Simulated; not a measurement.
## Run report: Al₁₀Cu₇, density-of-states calculation (part 2 of 2)

The same run, continued: Al₁₀Cu₇ (17 atoms in the cell); DFT r2SCAN, scalar-relativistic, plane waves, PAW, no spin polarisation; cutoff 500 eV, 6×6×5 k-mesh, Gaussian smearing of 0.1 eV. The structure was built on a prototype by a generator; it need not be a known phase. It belongs to a series of runs on one base structure; here: 3 of 10 Cu atoms taken out at random, relaxed.

Geometry of the input (Å; fractional positions):
```
-2.0522  -5.8403  0.0571
-2.0014  1.9594  5.5234
-4.0131  3.8093  -5.5851
Al 0.4704  0.5302  0.9942
Al 0.9967  0.9893  0.5079
Al 0.1987  0.4648  0.6290
Al 0.7321  0.0004  0.1574
Al 0.8114  0.5064  0.3320
Al 0.3260  0.0014  0.8534
Al 0.7987  0.5663  0.8249
Al 0.2931  0.0578  0.3178
Al 0.1821  0.4362  0.1880
Al 0.6821  0.9391  0.6977
Cu 0.5080  0.4989  0.4941
Cu 0.0161  0.9986  0.9936
Cu 0.7464  0.2790  0.9919
Cu 0.2567  0.7638  0.4936
Cu 0.7501  0.2392  0.5036
Cu 0.0509  0.2832  0.8299
Cu 0.5596  0.7868  0.3343
```

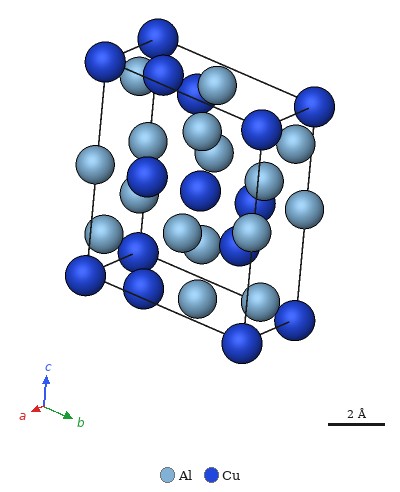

**Figure 1.** The structure (spheres-only view of the cell of the calculation, seen slightly off an axis).

## Output, continued
```
  k-point 1: bands = ["-107.6833", "-107.6145", "-107.5910", "-107.5547", "-107.3660", "-107.3225", "-107.2982", "-63.5135", "-63.4757", "-63.4601", "-63.4323", "-63.4214", "-63.4174", "-63.4039", "-63.3834", "-63.3669", "-63.3555", "-63.3487", "-63.3266", "-63.2144", "-63.1619", "-63.1577", "-63.1496", "-63.1427", "-63.1255", "-63.1193", "-63.0862", "-63.0341", "-0.7553", "1.1919", "2.9150", "3.0391", "3.4053", "3.6571", "3.7928", "3.9307", "4.0906", "4.5265", "4.7373", "4.8088", "4.8560", "5.0048", "5.0930", "5.1941", "5.2933", "5.3872", "5.4543", "5.5110", "5.5552", "5.6354", "5.7205", "5.7392", "5.7824", "5.8303", "5.9135", "5.9883", "6.0166", "6.0826", "6.1289", "6.1791", "6.2050", "6.2587", "6.2731", "6.3783", "6.4214", "6.5181", "6.5511", "6.5640", "6.6407", "6.7800", "6.8641", "6.9511", "7.1227", "7.3660", "7.4481", "8.2328", "8.4978", "8.5586", "8.6447", "9.0227", "9.4287", "9.7505", "10.1231", "10.5144", "10.9908", "11.4605", "11.9665", "12.5810", "12.7474", "13.1787"]
  k-point 2: bands = ["-107.6833", "-107.6145", "-107.5910", "-107.5547", "-107.3660", "-107.3225", "-107.2982", "-63.5135", "-63.4757", "-63.4601", "-63.4323", "-63.4214", "-63.4174", "-63.4039", "-63.3834", "-63.3669", "-63.3555", "-63.3487", "-63.3266", "-63.2144", "-63.1619", "-63.1577", "-63.1496", "-63.1427", "-63.1255", "-63.1193", "-63.0862", "-63.0341", "-0.3997", "0.3608", "2.7249", "2.8351", "3.4509", "3.6452", "4.3177", "4.4185", "4.4919", "4.6954", "4.8097", "4.9428", "5.0040", "5.0746", "5.1332", "5.2105", "5.2793", "5.3456", "5.4451", "5.4924", "5.5805", "5.6219", "5.6642", "5.6938", "5.7809", "5.7962", "5.8542", "5.8897", "5.9829", "6.0670", "6.1155", "6.1368", "6.1734", "6.2690", "6.3284", "6.4201", "6.4591", "6.5003", "6.5253", "6.6027", "6.6371", "7.0583", "7.1281", "7.1832", "7.4565", "7.5619", "7.6657", "7.9674", "8.1137", "8.2913", "8.3594", "8.4691", "8.6041", "8.9815", "9.1419", "9.4418", "10.1588", "11.7763", "12.1961", "12.9986", "13.8097", "14.5053"]
  k-point 91: bands = ["-107.6833", "-107.6145", "-107.5910", "-107.5547", "-107.3660", "-107.3225", "-107.2982", "-63.5135", "-63.4757", "-63.4601", "-63.4323", "-63.4214", "-63.4174", "-63.4039", "-63.3834", "-63.3669", "-63.3555", "-63.3487", "-63.3266", "-63.2142", "-63.1619", "-63.1577", "-63.1497", "-63.1427", "-63.1254", "-63.1193", "-63.0864", "-63.0341", "0.8541", "1.3672", "1.5065", "1.6752", "2.0310", "2.6160", "3.7233", "3.9403", "4.3902", "4.4911", "4.8132", "4.9320", "5.1000", "5.1635", "5.3129", "5.3553", "5.3992", "5.4714", "5.4842", "5.5498", "5.5898", "5.6618", "5.7843", "5.7989", "5.8596", "5.8918", "5.9450", "6.0224", "6.0758", "6.0954", "6.1724", "6.2094", "6.2523", "6.2962", "6.3334", "6.3852", "6.4284", "6.4588", "6.5308", "6.6179", "6.6744", "6.7363", "6.8017", "6.9678", "7.2117", "7.9880", "8.3362", "8.5092", "8.8469", "9.0411", "9.1998", "9.7487", "10.2331", "10.6932", "11.0937", "11.4038", "11.6769", "12.1194", "12.3521", "12.4995", "12.7250", "12.8829"]
--- Löwdin populations: 17 sites ---
  site symbol       q [e]
     0     Al      3.2730
     1     Al      3.3827
     2     Al      3.2342
     3     Al      3.2206
     4     Al      3.3124
     5     Al      3.2230
     6     Al      3.3450
     7     Al      3.3607
     8     Al      3.4164
     9     Al      3.4889
    10     Cu     18.4093
    11     Cu     18.3948
    12     Cu     18.3474
    13     Cu     18.3496
    14     Cu     18.3800
    15     Cu     18.3487
    16     Cu     18.3490
  spilling = 0.007143 (of n_electrons = 163.000000)
```

## File populations.tsv
```
# site	symbol	l	j	q
# orbitals = lowdin
# n_electrons = 163.000000
# spilling = 0.007143
0	Al	0_3S	-	0.931974
0	Al	1_3P	-	2.341048
1	Al	0_3S	-	0.917146
1	Al	1_3P	-	2.465527
2	Al	0_3S	-	0.982131
2	Al	1_3P	-	2.252030
3	Al	0_3S	-	0.977860
3	Al	1_3P	-	2.242694
4	Al	0_3S	-	0.981555
4	Al	1_3P	-	2.330885
5	Al	0_3S	-	1.026408
5	Al	1_3P	-	2.196595
6	Al	0_3S	-	1.101794
6	Al	1_3P	-	2.243218
7	Al	0_3S	-	1.077409
7	Al	1_3P	-	2.283306
8	Al	0_3S	-	1.039095
8	Al	1_3P	-	2.377303
9	Al	0_3S	-	1.053202
9	Al	1_3P	-	2.435721
10	Cu	0_3S	-	1.985640
10	Cu	0_4S	-	0.704546
10	Cu	1_3P	-	5.996061
10	Cu	2_3D	-	9.723017
11	Cu	0_3S	-	1.984586
11	Cu	0_4S	-	0.695302
11	Cu	1_3P	-	5.995407
11	Cu	2_3D	-	9.719526
12	Cu	0_3S	-	1.983733
12	Cu	0_4S	-	0.668613
12	Cu	1_3P	-	5.996050
12	Cu	2_3D	-	9.699007
13	Cu	0_3S	-	1.983119
13	Cu	0_4S	-	0.669730
13	Cu	1_3P	-	5.995968
13	Cu	2_3D	-	9.700791
14	Cu	0_3S	-	1.985796
14	Cu	0_4S	-	0.682173
14	Cu	1_3P	-	5.996457
14	Cu	2_3D	-	9.715542
15	Cu	0_3S	-	1.984311
15	Cu	0_4S	-	0.666042
15	Cu	1_3P	-	5.996270
15	Cu	2_3D	-	9.702068
16	Cu	0_3S	-	1.984613
16	Cu	0_4S	-	0.667886
16	Cu	1_3P	-	5.996472
16	Cu	2_3D	-	9.699997
```

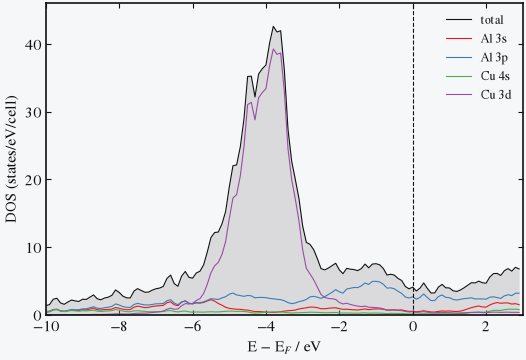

**Figure 2.** Density of states (projected on Löwdin-orthogonalised atomic shells), with energies from the Fermi level. There are states at the Fermi level: a metal at this level of theory.

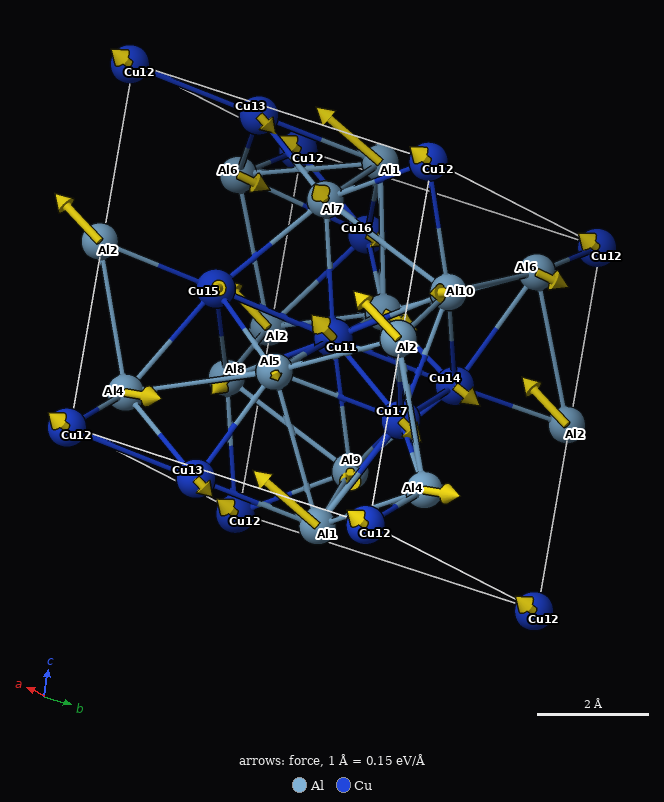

**Figure 3.** Forces on the atoms as yellow arrows (ball-and-stick view of the cell of the calculation, seen at an oblique angle; atoms are numbered from 1 in the order of the input). The largest act on Al1 (0.24 eV/Å); Al2 (0.19 eV/Å); Al4 (0.13 eV/Å); Cu11 (0.11 eV/Å), among others. The geometry is not a stationary point of this energy.

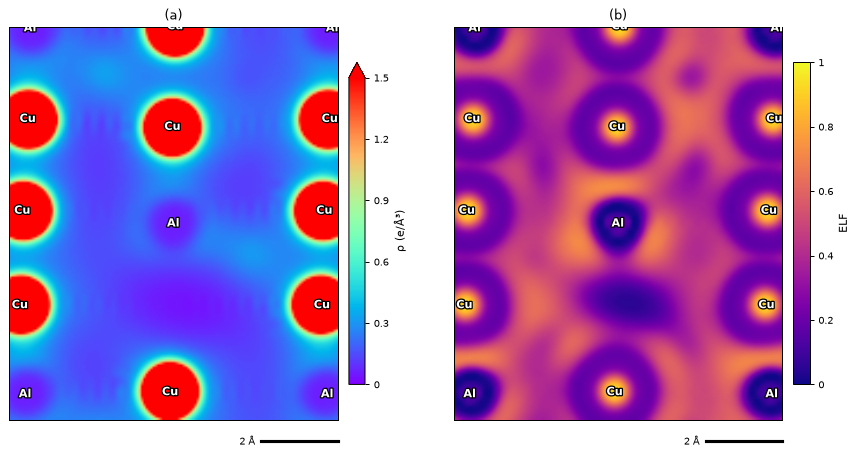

**Figure 4.** (a) valence pseudo-density; (b) electron localisation function on the (110) plane of the conventional cell. Atoms in the plane: Al and Cu. Al–Cu (2.32 Å): ρ at the midpoint is about 0.41 e/Å³; the ELF peaks at about 0.70 between the atoms. Cu–Cu (2.39 Å): the density is about 0.38 e/Å³ at the midpoint; the ELF is about 0.25 at the midpoint (no localised pair between them). Cu–Cu (2.46 Å): ρ is about 0.34 e/Å³ halfway; the ELF is about 0.25 at the midpoint (no localised pair between them). Away from the nuclei the density in this plane falls to 0.04 e/Å³ at its lowest. The strong features right at Cu lie inside the PAW spheres (semicore, d or f shells) and say nothing about bonding. The plotted fields are those of the smooth pseudo-waves, so they aren't physical inside the PAW spheres.

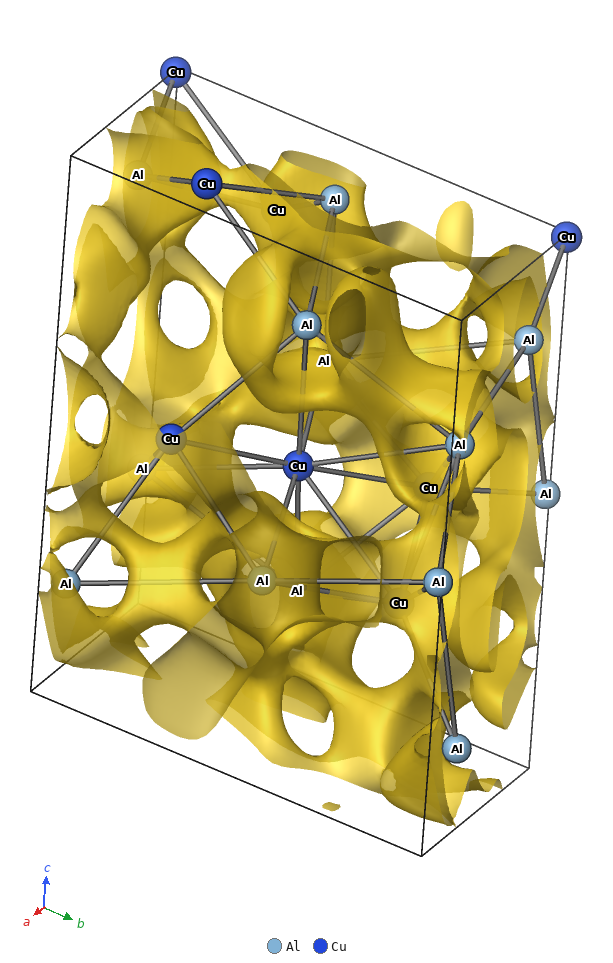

**Figure 5.** Isosurface of the electron localisation function at 0.55 (yellow), seen slightly off an axis. Core shells and regions of very low density are left out. Sticks mark near contacts. The outline is the cell set on symmetry axes. The ELF exceeds this value in one network that runs through the whole crystal, counted in one cell of 17 atoms. Profiles from the grid: Al–Cu (2.32 Å): the ELF peaks at about 0.70 between the atoms. Cu–Cu (2.39 Å): the ELF is about 0.25 at the midpoint; no localised pair between them.

Run time: a run of the r2SCAN single point behind this (17 atoms in its input) took 3.7 min (wall time) on 4 threads of Intel Xeon Platinum 8488C (Sapphire Rapids), with a peak memory of 2.6 GiB. The command was `dft run input.yaml --threads 4 --pin off --max-ram 9216MiB --backend cpu --events-out ev --progress --plain --runs-dir out`. The host was shared with other jobs. The program was a development build.
